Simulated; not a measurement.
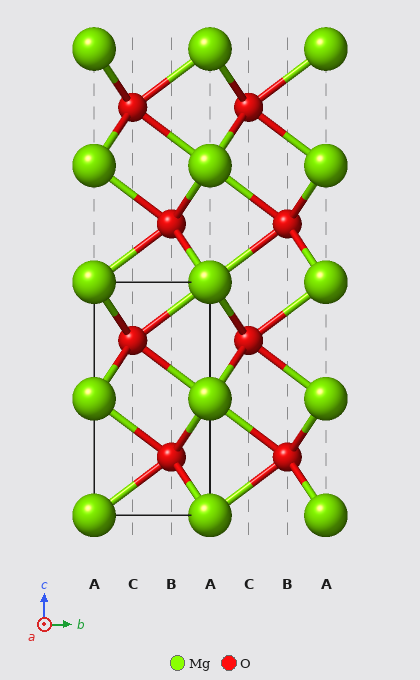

The picture looks along a close-packed row of the hexagonal mesh; c points upwards. The dashed lines mark the three columns A (0, 0), B (1/3, 2/3) and C (2/3, 1/3). The sequence starts with the first layer at or above the cell's origin.

MgO: the end point of a relaxation with DFT, r2SCAN, plane waves, PAW; the starting structure was generated, so it need not be a known form of this composition.

List the layers of one repeat.

Answer. Mg(A) – O(B) – Mg(A) – O(C) (four layers in 5.09 Å).

How are the O layers alone stacked?

Answer. O layers alone: BC, the hexagonal close-packed type.

Which positions between or in the O layers do the other atoms fill?

Answer. Mg: two octahedral sites (per hexagonal cell).

Time and hardware: the r2SCAN relaxation behind this (4 atoms in its input) took 11 s on 2 threads of Intel Xeon Platinum 8488C (Sapphire Rapids). The host was shared, so the time is rough. The program was a development build.
